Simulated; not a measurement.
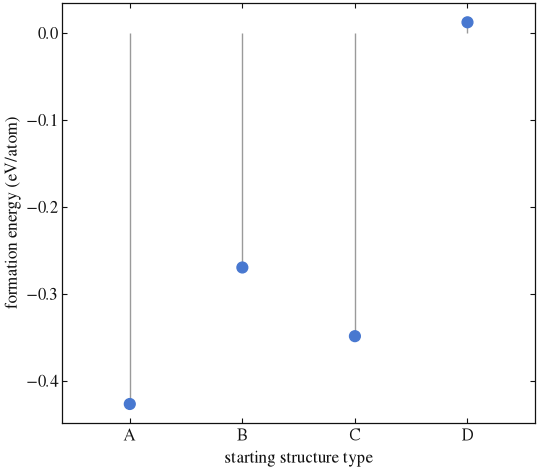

The picture above shows the formation energy of each starting structure type for GaPt₃. The labels are replaced by letters. In alphabetical order the cases are: A15 type; Cu3Au (L1_2); Na3As type; Ni3Sn (D0_19).

Computed with an electronic-structure code: a formula put on the sites of a structure type, uncorrected energy per atom over the elements' standard states (H N O F Cl as gases), plane-wave PAW DFT, cell and atoms relaxed at 0 K and 0 GPa, spin start parallel or as listed, metals to 4 meV/atom. Level: PBE, no spin polarisation.

wave cutoff 420 eV.

The names give the starting types; a cell can relax into another structure.

> Which letter stands for which starting structure type?

A: Cu3Au (L1_2) (−0.427 eV/atom); B: Na3As type (−0.270 eV/atom); C: Ni3Sn (D0_19) (−0.349 eV/atom); D: A15 type (0.012 eV/atom).

Cost: 4 timed runs behind this (PBE cell relaxation; inputs of 4 to 8 atoms) needed 23 s to 2.3 min of wall time each, on one thread of Intel Xeon 6975P-C (Granite Rapids). The hosts were shared with other jobs. The program was a development build.
